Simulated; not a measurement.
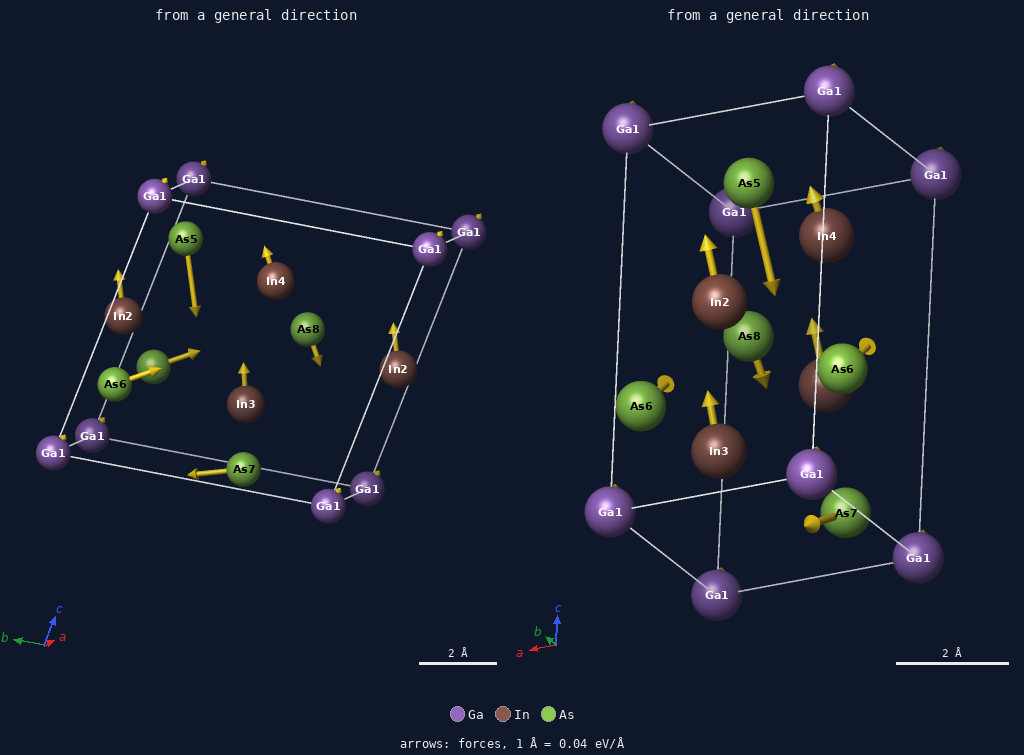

The crystal in a spheres-only representation, seen from two general directions. The lines enclose the cell (the run's own, in a reduced setting); boundary atoms appear with their images. The arrows are the computed forces on the atoms.

System: In₃GaAs₄. Calculation details: DFT, HSE06, plane waves, PAW; wavefunction cutoff 420 eV, k-points about 0.43 Å⁻¹ apart, Fermi-Dirac smearing of 0.02 eV, no spin polarisation.

> Is the structure at a minimum of the energy?

No. The atoms still feel forces of up to about 0.067 eV/Å, above a usual threshold of 0.01 to 0.03 eV/Å.

> Where is the maximum force, and how large is it?

As5, about 0.067 eV/Å.

It derives from a structure type filled with these elements by a generator (whether the compound takes this form wasn't checked). Earlier steps of the study, as a rule a relaxation of our own, may have changed the cell and positions, so they can lie some per cent off the listed ones. It was run through an electronic-structure code as a DFT input.

The HSE06 single point behind this (8 atoms in its input) took 5.3 min (wall time) on 4 threads of Arm Neoverse V1, with a peak memory of 4.2 GiB. The command was `dft run input.yaml --threads 4 --pin off --max-ram 6451MiB --backend cpu --events-out ev --progress --plain --runs-dir out`. The host was shared, and the program was a development build.
